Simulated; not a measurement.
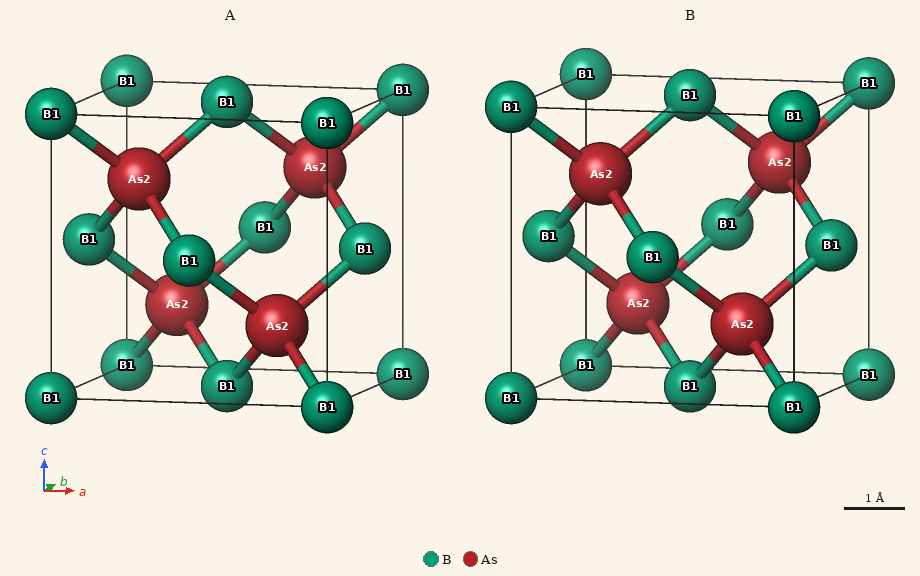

Two geometries of crystalline BAs (built on the zincblende type) at its r2SCAN-relaxed geometry: one is the relaxed structure, the other was perturbed away from it. The picture is a ball-and-stick view of the conventional cell (4 times the calculation's cell), seen slightly off an axis. Lengths and directions refer to the drawn axes.

Level of theory: DFT, r2SCAN, plane waves, PAW. (plane-wave cutoff 500 eV; k-point mesh 10 × 10 × 10; occupations fixed; no spin polarisation)

Q: Which is the distorted one, and what does the distortion cost?

A: Structure B is the perturbed one. The cell is strained by −1.1 % along b and +2.5 % across it (volume +3.9 %). The atoms and the free axis were relaxed with r2SCAN under that strain, and this is a single point on that geometry. Energy change: +16.4 meV per atom. The pressure goes from 0.0 to −4.9 GPa. The principal stresses (compression positive) are 0.0 GPa along b and −7.4 GPa across it. All forces vanish by symmetry. Some distances before and after: As–B 2.071 → 2.098 Å. The space group (tolerance 0.01 Å) goes from F-43m (No. 216) to I-4m2 (No. 119).

Run times: of two timed runs behind this (r2SCAN single point; inputs of 2 atoms), the shorter took 6.1 s of wall time and the longer 6.4 s, on 2 threads (processor not recorded). The program was a development build.
